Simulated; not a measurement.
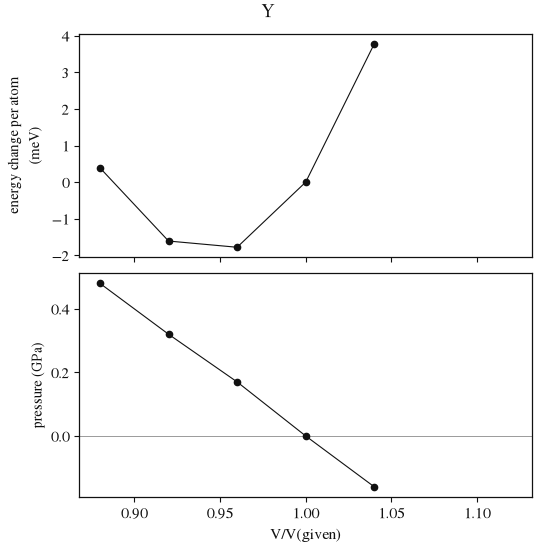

The figure shows the energy change per atom and pressure against V/V(given) for Y, space group Fd-3m (No. 227).

Structure:
```xyz
2
Lattice="0.0000 3.8403 3.8403 3.8403 0.0000 3.8403 3.8403 3.8403 0.0000" Properties=species:S:1:pos:R:3 pbc="T T T"
Y     0.9601    0.9601    0.9601
Y     6.7205    6.7205    6.7205
```

Computed with an electronic-structure code: plane-wave DFT, scalar-relativistic PAW made under PBE with cores redone for the functional, no dispersion; the given relaxed cell is scaled uniformly, energy at zero smearing counts from the unscaled cell, pressure at the given Fermi-Dirac smearing is positive in compression. Level: BLYP, no spin polarisation.

wave cutoff 420 eV; smearing width 0.1 eV; k mesh 8×8×8.

V(given) is 56.63 Å³/atom.

The points at V/V(given) 1.08 and 1.12 are left out of the plot. What values does the calculation give there?

```json
{"V/V(given)": "1.08", "energy change per atom (meV)": "9.71", "pressure (GPa)": "-0.33"}
{"V/V(given)": "1.12", "energy change per atom (meV)": "17.98", "pressure (GPa)": "-0.51"}
```

Time and hardware: 7 timed runs behind this (BLYP equation of state; inputs of 2 atoms) took 1.4 to 2.1 s of wall time each (median 1.6 s), on 2 threads of Arm Neoverse V2. The hosts were shared, so the times are rough. The program was a development build.
